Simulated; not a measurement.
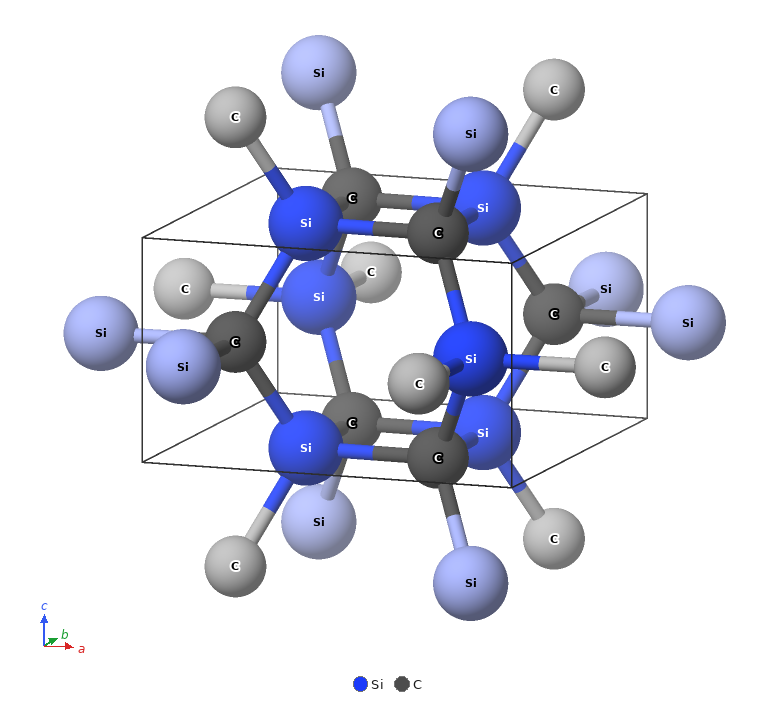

An orthographic ball-and-stick view of the structure, slightly off an axis. The box is the conventional unit cell; atoms on or close to its faces, edges and corners are drawn wherever they repeat. Atoms of adjacent cells appear where they bond to atoms in the box, in fainter colours.

SiC, space group P4_2/mnm (No. 136), a = 5.323 Å, b = 5.323 Å, c = 3.093 Å, α = 90.00°, β = 90.00°, γ = 90.00°. Starting structure: a structure type filled with these elements by a generator (whether the compound takes this form wasn't checked). Earlier steps of the study may have refined or changed the cell and positions. It was run through an electronic-structure code as a DFT input.

This one geometry was computed with an electronic-structure code (DFT, plane waves, PAW) at three levels of theory: PBE, LDA and r2SCAN.

Question: Which level gives the highest pressure at this volume, and what does that say about its equilibrium volume?

Answer: Highest: PBE (0.0 GPa), which points to the largest equilibrium volume. Lowest, with the smallest volume: LDA (-7.1 GPa). Levels within 0.5 GPa of each other can't be told apart.

Question: How does the band gap change with the level of theory?

Answer: LDA: a gap of 1.97 eV, indirect; PBE: a gap of 2.10 eV, indirect; r2SCAN: a gap of 2.46 eV, indirect.

Question: Collect the results in a table.

Answer:
| level | cutoff (eV) | k-mesh of the run's cell | gap (eV) | pressure (GPa) |
| --- | --- | --- | --- | --- |
| PBE | 420 | 6×6×10 | 2.10 | 0.0 |
| LDA | 420 | 6×6×10 | 1.97 | -7.1 |
| r2SCAN | 500 | 6×6×10 | 2.46 | -3.7 |

Gaps are taken on the k-mesh, the band path or extra points of each run.

Wall times with 8 atoms in the input: LDA single point, 94 s; PBE single point, 95 s; r2SCAN single point, 2.2 min. They ran on one thread of Arm Neoverse V2. Launch command: `dft run input.yaml --threads 1 --pin off --max-ram 2560MiB --backend cpu --events-out ev --progress --plain --runs-dir out`. This isn't a like-for-like benchmark. The hosts were shared with other jobs. The program was a development build.
